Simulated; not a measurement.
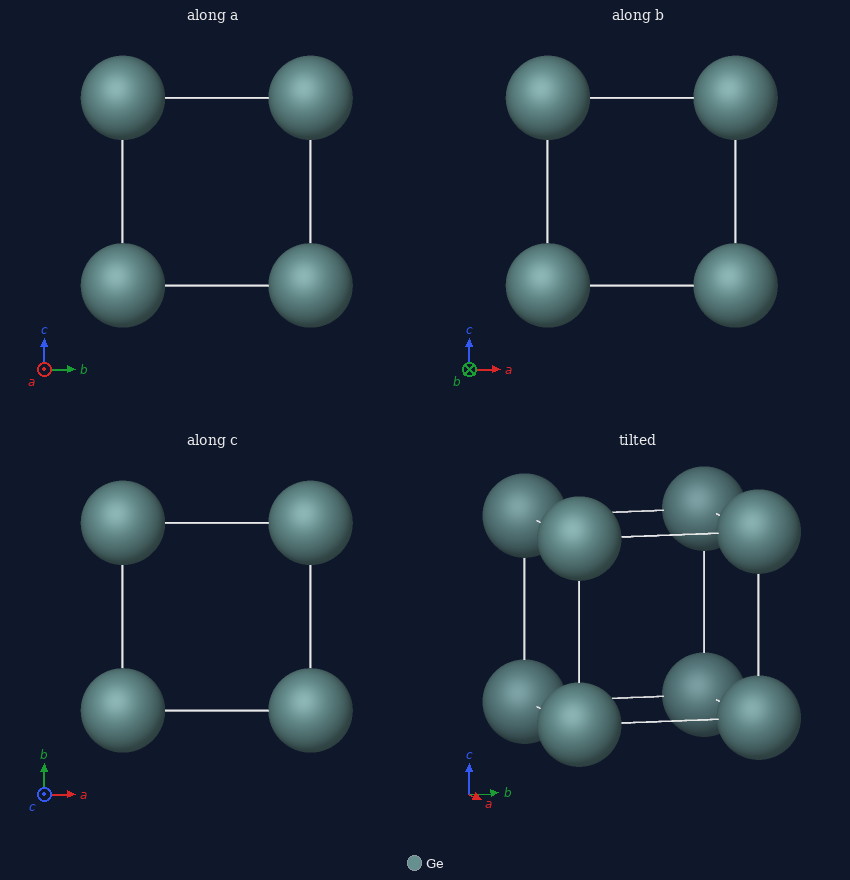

An orthographic spheres-only view of the structure, along the a axis, along the b axis, along the c axis and slightly off an axis. One conventional unit cell is framed, with atoms on its boundary repeated.

Lattice parameters: a = 2.6807 Å, b = 2.6807 Å, c = 2.6807 Å, α = 90.000°, β = 90.000°, γ = 90.000°.

### Write down what is shown as a CIF in P1 with every atom of the cell.

```cif
data_structure
_symmetry_space_group_name_H-M 'P 1'
_symmetry_Int_Tables_number 1
_cell_length_a 2.6807
_cell_length_b 2.6807
_cell_length_c 2.6807
_cell_angle_alpha 90.000
_cell_angle_beta 90.000
_cell_angle_gamma 90.000
_cell_volume 19.26
loop_
_atom_site_label
_atom_site_type_symbol
_atom_site_fract_x
_atom_site_fract_y
_atom_site_fract_z
_atom_site_occupancy
Ge1 Ge 0.0000 0.0000 0.0000 1
```

Provenance: a structure type filled with this element by a generator (whether the element takes this form wasn't checked). Earlier steps of the study may have refined or changed the cell and positions. A calculation with the program used it as input.

At this level of theory the cell isn't at rest (compressed, at 8 GPa), so its distances can differ from those at equilibrium, the more so the softer the solid.

Time and hardware: the BLYP equation of state behind this took 2.5 s of wall time on 2 threads (processor not recorded). The program was a development build.
